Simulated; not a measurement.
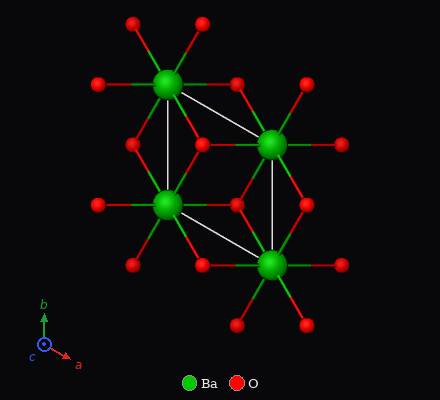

The structure, seen along [001]; the drawing may span several cells.

Structure (in its standard cell), coordinates from a relaxation at fixed volume with DFT PBEsol, scalar-relativistic, plane waves, PAW; the starting structure was generated, so it need not be a known form of this composition:

```xyz
4
Lattice="3.8260 0.0000 0.0000 -1.9130 3.3134 0.0000 0.0000 0.0000 6.7173" Properties=species:S:1:pos:R:3 pbc="T T T"
Ba    0.0000    0.0000    0.0000
Ba    0.0000    0.0000    3.3587
O     0.0000    2.2089    1.6793
O     1.9130    1.1045    5.0380
```

**Predict the [001] zone-axis pattern (200 kV, kinematic, B = 0.8 Å²).**

The spots form a hexagonal net with both shortest vectors at d = 3.31 Å, 60.0° apart. They are 1 -1 0 and 1 0 0. The pattern has symmetry 6mm. No reflection of this zone is absent.

Strongest reflections with d > 0.95 Å, one of each family (|F|² from tabulated Gaussian fits of the electron scattering factors, times a small damping for the curvature of the Ewald sphere):

| hkl | d (Å) | I (strongest = 100) |
| --- | --- | --- |
| 1 0 0 | 3.313 | 100 |
| 2 -1 0 | 1.913 | 64 |
| 2 0 0 | 1.657 | 24 |
| 3 0 0 | 1.104 | 14 |
| 3 -1 0 | 1.252 | 11 |
| 4 -2 0 | 0.957 | 9 |

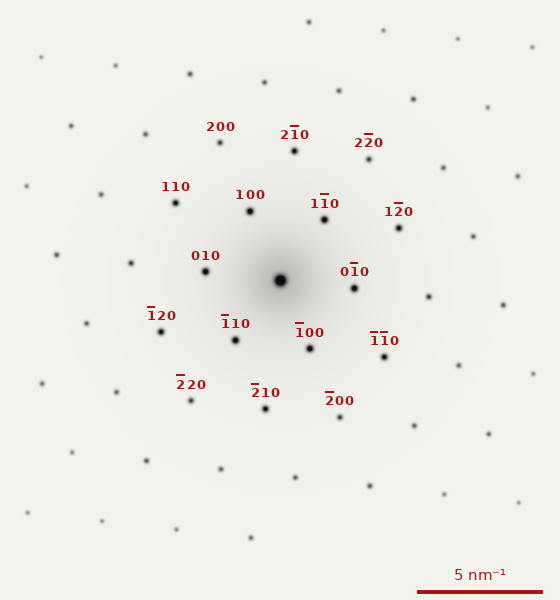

Calculated pattern, seen from the source side with [001] pointing towards the source.

The PBEsol fixed-volume relaxation behind this (4 atoms in its input) took 13 s (wall time) on 4 threads (processor not recorded). The program was a development build.
